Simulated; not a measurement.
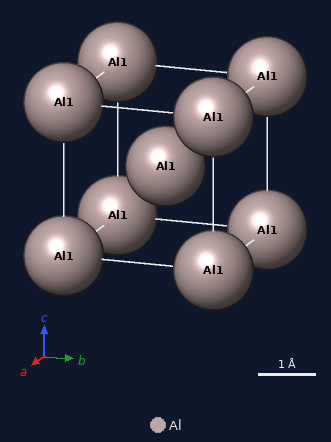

Fig. 1: The input geometry of run A (spheres-only view of the cell 2 times as large as that of the calculation, set on its symmetry axes, seen slightly off an axis; atoms are numbered from 1 in the order of the input). An atom can appear more than once, as a periodic image.

**Two runs on Al**

System: Al (1 atom in the cell).
Method of run A: DFT, LDA, PAW with the program's default frozen-core files, scalar-relativistic, no spin polarisation.

Its volume is 0.68 times that of the source entry. Text and figures count atoms from 1; the logs count them from 0 in places.

### Input, run A
```yaml
crystal:
  lattice:
    - [-1.4020362215, 1.4020362215, 1.4020362215]
    - [1.4020362215, -1.4020362215, 1.4020362215]
    - [1.4020362215, 1.4020362215, -1.4020362215]
  atoms:
    - { symbol: Al, position: [0.0, 0.0, 0.0] }
kpoints:
  mp_grid: { grid: [19, 19, 19] }
scf:
  occupations: { method: fermi_dirac, width: 0.08 }
hamiltonian:
  xc: lda
  pseudopotentials: { kind: paw }
output:
  forces: true
  stress: true
  eigenvalues: true
  populations: true
```

Command:
```bash
dft run input.yaml --threads 1 --pin off --max-ram 2048MiB --backend cpu --events-out ev --progress --plain --runs-dir out
```

Hardware: 1 thread of Arm Neoverse V1, 24 GiB of memory available, shared host.

### Output, shortened to warnings, some set-up lines, iterations and results (run A)
```
Basis set: ecut = 420 eV, 201 PW (Γ)
Symmetry: 48 space group operations
k-points: 220 of 6859
Initial density: superposition of atomic densities (neutral atoms: chi_scale 0, normalization atom), corrected by the library's trained network
[...]
SCF iter   1: F=—  HF=-512.031143 eV  |F-HF|=—  |Δ(HF+E_count)|=         —  Δρ=5.07e-3  dr2=2.22e-3  ethr=1.77e-3  ⟨swp⟩=5.5  Hψ=12208  notcnv=0
SCF iter   2: F=—  HF=-512.030450 eV  |F-HF|=—  |Δ(HF+E_count)|=   6.92e-4  Δρ=2.39e-3  dr2=4.89e-4  ethr=7.40e-5  ⟨swp⟩=1.0  Hψ=3094  notcnv=0
SCF iter   3: F=—  HF=-512.030266 eV  |F-HF|=—  |Δ(HF+E_count)|=   1.84e-4  Δρ=2.82e-5  dr2=2.28e-8  ethr=1.63e-5  ⟨swp⟩=1.0  Hψ=1262  notcnv=0
SCF iter   4: F=—  HF=-512.030266 eV  |F-HF|=—  |Δ(HF+E_count)|=   1.55e-7  Δρ=3.89e-6  dr2=7.80e-10  ethr=7.61e-10  ⟨swp⟩=2.1  Hψ=1634  notcnv=0
SCF iter   5: F=-512.030266 eV  HF=-512.030266 eV  |F-HF|=1.14e-13  |Δ(HF+E_count)|=  3.08e-10  Δρ=2.11e-7  dr2=2.09e-12  ethr=2.60e-11  ⟨swp⟩=1.1  Hψ=1274  notcnv=0
SCF iter   6: F=-512.030266 eV  HF=-512.030266 eV  |F-HF|=1.14e-13  |Δ(HF+E_count)|=  9.09e-13  Δρ=6.61e-9  dr2=1.52e-15  ethr=1.00e-12  ⟨swp⟩=2.4  Hψ=5255  notcnv=0
SCF 1 converged in 6 iterations: F = -512.030266 eV  dr2 = 1.52e-15
SCF converged after 6 iterations
Free energy (F): -512.030266 eV
Harris-Foulkes:  -512.030266 eV  (|F-HF|=1.14e-13)
Internal energy: -512.023282 eV  (E = F + TS)
E sigma→0 (E₀):  -512.026774 eV
Entropy (-TS):   -0.006983 eV (-6.983 meV/atom)
Fermi energy:    12.656166 eV
--- Per-component energies (eV) ---
  E_band       = 21.018252
  E_kinetic    = 30.217440
  E_local      = 15.625713  (includes V_loc(G=0)·N_el)
  E_nonlocal   = 12.557223
  E_hartree    = 0.249335
  E_xc         = -42.344296
  E_vxc        = -33.007512  (∫ρ·V_xc dr)
  E_paw        = -444.286538  (= ΣΔE_a)
  E_vpaw       = -4.873276  (= ΣTr[D̂ρ^β])
  E_aug_tail   = -0.000005  (compensation charges beyond the density's cutoff)
  E_ewald      = -84.097871
  E_core_change = 0.055717  (= ΣΔE_core)
  E_smearing   = -0.006983  (= −TS)
  E_closure    = 0.000000  (closes the sum)
  Σ components = -512.030266   (vs F -512.030266, Δ=0.00e0)
--- Forces (eV/Å), atoms counted from 1 ---
  atom   1  Al     0.00000000    -0.00000000    -0.00000000
  max |Σ_I F_I| component: 1.31e-31 eV/Å
--- Stress (GPa, compression-positive) ---
       65.026619      -0.000000      -0.000000
        0.000000      65.026619      -0.000000
        0.000000       0.000000      65.026619
  P = ⅓ Tr σ = 65.0266 GPa (650.266 kbar)
--- Löwdin populations: 1 site ---
  site symbol       q [e]
     0     Al      2.9381
  spilling = 0.020622 (of n_electrons = 3.000000)
```

For run B the input was changed thus:
```diff
-  occupations: { method: fermi_dirac, width: 0.08 }
+  occupations: { method: tetrahedron }
+  initial_density: { chi_scale: 0.1 }
+  mixing: { preconditioner: kerker }
```

How does run B compare with run A?

The energy of run B (smearing taken to zero) is 0.17 meV per atom lower, which comes mainly from the change of smearing; a solver setting shouldn't move a converged energy. The pressure goes from 65.03 to 64.66 GPa. The number of SCF iterations is the same.

### Output, shortened to warnings, some set-up lines, iterations and results (run B)
```
Warning: output.forces, output.stress, relax.cell or npt_langevin: where a Kohn–Sham band that disperses or a degenerate level is filled in part under the method tetrahedron, the forces or the stress that this run publishes need not agree with its energy (scf.occupations.method in the input reference, under Limitations); prefer a smearing scheme for the forces or the stress
Basis set: ecut = 420 eV, 201 PW (Γ)
Symmetry: 48 space group operations
k-points: 220 of 6859
Initial density: superposition of atomic densities (chi_scale 0.1, normalization cell)
[...]
SCF iter   1: F=—  HF=-512.172861 eV  |F-HF|=—  |Δ(HF+E_count)|=         —  Δρ=3.36e-2  dr2=1.09e-1  ethr=3.10e-3  ⟨swp⟩=5.1  Hψ=12329  notcnv=0
SCF iter   2: F=—  HF=-512.071487 eV  |F-HF|=—  |Δ(HF+E_count)|=   1.01e-1  Δρ=2.20e-2  dr2=4.73e-2  ethr=3.10e-3  ⟨swp⟩=2.0  Hψ=3717  notcnv=0  defer=70
SCF iter   3: F=—  HF=-512.027495 eV  |F-HF|=—  |Δ(HF+E_count)|=   4.40e-2  Δρ=3.05e-3  dr2=9.15e-4  ethr=1.58e-3  ⟨swp⟩=2.0  Hψ=2026  notcnv=0  defer=74
SCF iter   4: F=—  HF=-512.026943 eV  |F-HF|=—  |Δ(HF+E_count)|=   5.52e-4  Δρ=7.34e-5  dr2=1.98e-7  ethr=3.05e-5  ⟨swp⟩=2.8  Hψ=2401  notcnv=0  defer=76
SCF iter   5: F=—  HF=-512.026944 eV  |F-HF|=—  |Δ(HF+E_count)|=   4.04e-7  Δρ=1.36e-5  dr2=7.12e-9  ethr=3.33e-9  ⟨swp⟩=4.4  Hψ=3690  notcnv=0
SCF iter   6: F=-512.026944 eV  HF=-512.026944 eV  |F-HF|=1.48e-12  |Δ(HF+E_count)|=   8.24e-8  Δρ=1.20e-6  dr2=7.85e-11  ethr=2.37e-10  ⟨swp⟩=2.0  Hψ=5264  notcnv=0
SCF 1 converged in 6 iterations: F = -512.026944 eV  dr2 = 7.85e-11
SCF converged after 6 iterations
Stability not checked: this state was not tested for a lower state beside it, because cold or Methfessel-Paxton smearing, or corrected tetrahedra, fill the levels in a way that the test cannot read (fill_not_monotonic; see scf.lower_state_search)
Free energy (F): -512.026944 eV
Harris-Foulkes:  -512.026944 eV  (|F-HF|=1.48e-12)
Internal energy: -512.026928 eV  (E = F + TS)
E sigma→0 (E₀):  -512.026944 eV
Entropy (-TS):   -0.000015 eV (-0.015 meV/atom)
Fermi energy:    12.673254 eV
--- Per-component energies (eV) ---
  E_band       = 21.015372
  E_kinetic    = 30.224751
  E_local      = 15.635617  (includes V_loc(G=0)·N_el)
  E_nonlocal   = 12.530242
  E_hartree    = 0.250804
  E_xc         = -42.342204
  E_vxc        = -33.006748  (∫ρ·V_xc dr)
  E_paw        = -444.283980  (= ΣΔE_a)
  E_vpaw       = -4.870093  (= ΣTr[D̂ρ^β])
  E_aug_tail   = -0.000005  (compensation charges beyond the density's cutoff)
  E_ewald      = -84.097871
  E_core_change = 0.055717  (= ΣΔE_core)
  E_smearing   = -0.000015  (= −TS)
  E_closure    = 0.000000  (closes the sum)
  Σ components = -512.026944   (vs F -512.026944, Δ=0.00e0)
--- Forces (eV/Å), atoms counted from 1 ---
  atom   1  Al     0.00000000    -0.00000000    -0.00000000
  max |Σ_I F_I| component: 2.71e-31 eV/Å
--- Stress (GPa, compression-positive) ---
       64.660475       0.000000       0.000000
        0.000000      64.660475       0.000000
        0.000000       0.000000      64.660475
  P = ⅓ Tr σ = 64.6605 GPa (646.605 kbar)
--- Löwdin populations: 1 site ---
  site symbol       q [e]
     0     Al      2.9378
  spilling = 0.020723 (of n_electrons = 3.000000)
```

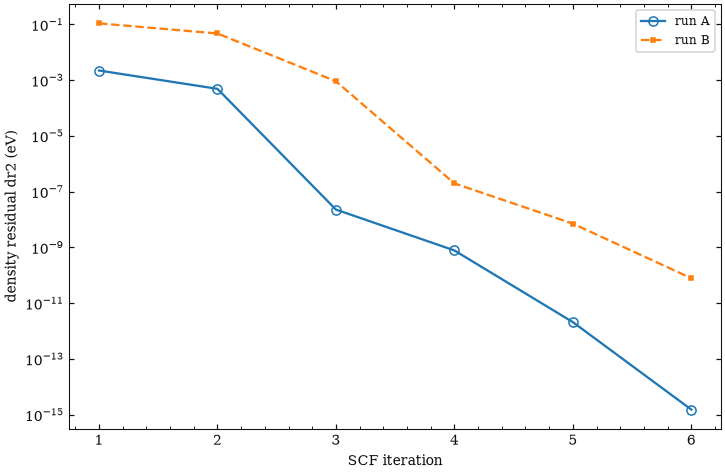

Fig. 2: Convergence of the two runs: density residual dr2 against the SCF iteration. Run A takes 6 iterations in all, and run B takes 6.

### The two runs side by side

```tsv
quantity	run A	run B
outcome	converged	converged
free energy per atom (eV)	−512.0303	−512.0269
energy per atom, smearing taken to zero (eV)	−512.0268	−512.0269
pressure (GPa)	65.03	64.66
largest force (eV/Å)	0.000	0.000
SCF iterations	6	6
irreducible k-points	220	220
plane waves at Γ	201	201
wall time (shared host)	1.9 s	1.6 s
```

For both runs: The cell is under a pressure of 65 GPa at this level, so it is not at its volume of zero pressure. For run B: Warnings: forces and stress from tetrahedron occupations may miss the slope of the energy.
